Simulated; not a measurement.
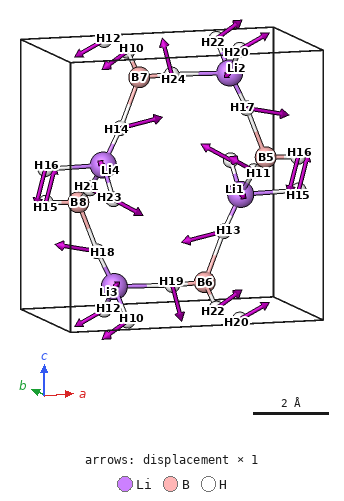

A relaxation of crystalline LiBH$_{4}$ (a generated structure, set up in Pnma) (coarse preliminary run). The starting structure is drawn; purple arrows show the displacements (the part carried along by the change of the cell is left out), at their true length.

A ball-and-stick model of the cell of the calculation, seen slightly off an axis.

Computed with DFT PBE, scalar-relativistic, plane waves, PAW. (plane-wave cutoff 420 eV; k-point mesh 4 × 4 × 4; occupations gaussian; smearing width 0.1 eV; no spin polarisation; cell and atoms relaxed; force threshold 0.04 eV/Å; at most 70 steps)

### Atoms of which element are displaced furthest, and by how much?

Hydrogen: up to 1.24 Å, against 0.22 Å for lithium.

### What did the optimiser do to the structure, and how much energy did it gain?

Over 22 accepted moves (23 points after the start) the energy falls by 1038 meV per atom. The largest force component goes from 14 to 0.031 eV/Å. The pressure goes from 20.15 to −0.18 GPa. The SCF was repeated once at an unchanged geometry on a basis and grid sized afresh for the cell, which shifted the energy by 0.3 meV per atom at most. The largest moves relative to the cell, 1.24 Å, are those of H atoms. By element the largest moves are H 1.24 Å, Li 0.22 Å, B 0.05 Å. The drawn cell changes as follows: a 7.154 → 7.407 Å (+3.5 %), b 4.370 → 4.391 Å (+0.5 %), c 7.346 → 6.591 Å (−10.3 %); the volume changes by −6.7 %. Among the contacts that change: H–Li 3.380 → 2.003 Å, H–Li 1.095 → 2.132 Å, H–Li 1.292 → 1.997 Å, H–Li 1.644 → 2.158 Å. Bond angles that change, for instance: Li–H–B 167.2° → 101.9°, H–Li–H 105.2° → 74.5°, H–B–H 87.0° → 110.5°. The space group stays Pnma (No. 62). The run took 6.8 min on 1 thread of Arm Neoverse V1, with other jobs on the host, peak memory 0.58 GiB.
